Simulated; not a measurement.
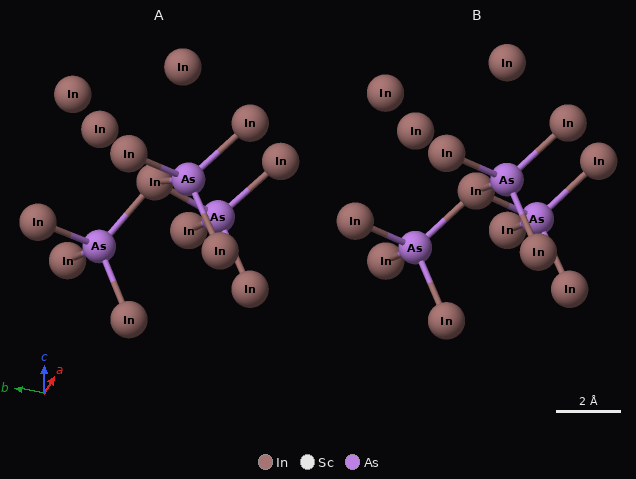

Two geometries of a defect cell of composition In31ScAs31, drawn at one scale. One is the start of a relaxation, the other its converged end. Style: ball-and-stick. Shown: the atoms within 5.0 Å of the atom that moves most (axes of the cell of the calculation (origin shifted)), from a free direction.

Method: DFT, PBEsol, PAW, plane waves. Set-up: plane-wave cutoff 420 eV; k-point mesh 1 × 1 × 1; mesh shifted by (0.25, 0.25, 0.25); collinear spin; atoms relaxed in a fixed cell; force threshold 0.03 eV/Å; at most 80 steps.

Which geometry has the lower energy?

Structure A is the relaxed one. The largest move is that of an In atom, 0.33 Å along [1 1 1]. Largest moves by element: In 0.33 Å, As 0.11 Å, Sc 0.09 Å. The cell doesn't change. Among the contacts that change: As–In 2.623 → 2.698 Å, As–In 2.573 → 2.631 Å, As–In 2.614 → 2.645 Å, As–In 2.665 → 2.695 Å. Among the angles between lasting bonds that change: In–As–In 109.6° → 117.1°, As–In–As 109.7° → 102.3°, As–In–As 108.7° → 101.7°. The energy falls by 0.541 eV per cell of the calculation in 4 geometry steps. The largest force component goes from 0.52 to 0.011 eV/Å.

The PBEsol relaxation behind this (63 atoms in its input) needed 10 s of wall time on one NVIDIA GB200 GPU, with 8 threads of Arm Neoverse V2. Command: `dft run in.yaml --threads 8 --pin off --max-ram 118750MiB --runs-dir r --events-out ev --progress --plain --backend cuda --devices 0, --max-vram 170GiB`. The host was shared, so the time is rough. The program was a development build.
